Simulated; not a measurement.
ZnO5

```
CELL_PARAMETERS angstrom
3.13528 0.00000 0.00000
-1.56764 2.71524 0.00000
0.00000 0.00000 10.46171
ATOMIC_POSITIONS crystal
Zn 0.00000 0.00000 0.00000
O 0.66667 0.33333 0.10006
O 0.00000 0.00000 0.38375
O 0.66667 0.33333 0.50000
O 0.00000 0.00000 0.61625
O 0.66667 0.33333 0.89994
```

Space group P-6m2; a structure generated by program, which may or may not match a known phase; spin-polarised.

Computed with an electronic-structure code, DFT PBE, scalar-relativistic, plane waves, PAW.

The density is the valence pseudo-density of a PAW calculation; it isn't the true density close to the nuclei.

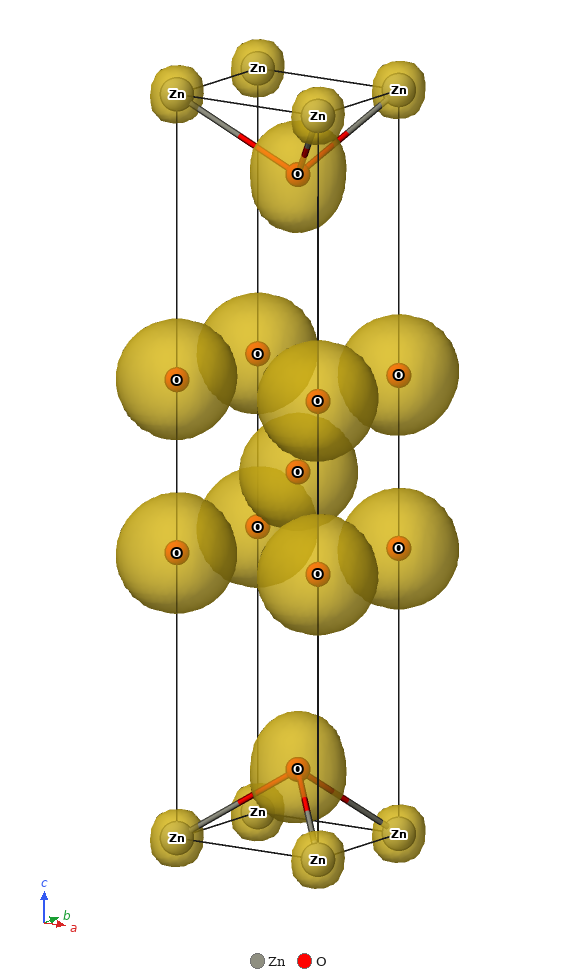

Figure 1. Isosurface of the spin density (up minus down) at +0.15 e/Å³ (yellow), seen slightly off an axis. Sticks mark near contacts.

Q: Which atoms carry the moments, and with what signs?

A: The largest spin moments sit on O: +1.9 μB (×3) and +0.9 μB (×2) in one cell of 6 atoms, with smaller moments on other sites: Zn (up to +0.10 μB): parallel main moments (a ferromagnetic arrangement) in this solution. The cell of the calculation (6 atoms) carries 8.0 μB of net spin moment.

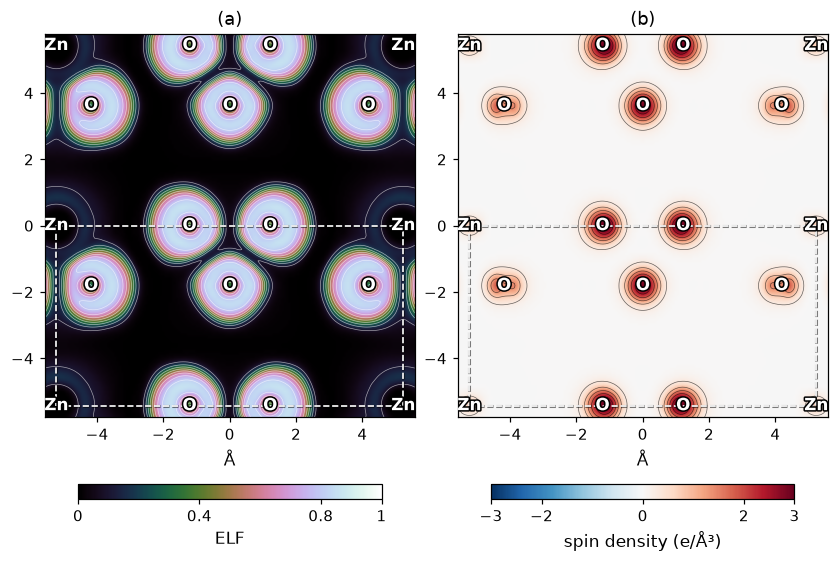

Figure 2. (a) electron localisation function; (b) spin density on the (110) plane of the conventional cell.

Q: Read the bonding off the picture.

A: The section cuts through Zn and O sites.
Zn–O (2.09 Å): the ELF peaks at about 0.80 in the valence shell of O, 0.6 Å from its nucleus, and is about 0.20 at the midpoint: no shared electron pair shows on this line.
The ELF also peaks beside O, away from the bonds: non-bonding electrons, paired or unpaired.

Q: Metal or insulator at this level of theory?

A: It is metallic or semimetallic at this level of theory: no gap opens.

Q: Which way does charge flow, and how much by Bader's partition?

A: Electrons move from Zn towards O. Bader charges: Zn +1.33 and O −0.67 to +0.05 e.

Timing: the run behind this (6 atoms in its input, 3 SCF iterations) took 3.9 min of wall time on one thread of Arm Neoverse N1, with a peak memory of 0.59 GiB. Launch command: `dft run input.yaml --threads 1 --pin off --max-ram 2560MiB --backend cpu --events-out ev --progress --plain --runs-dir out`. The host was shared, and the program was a development build.
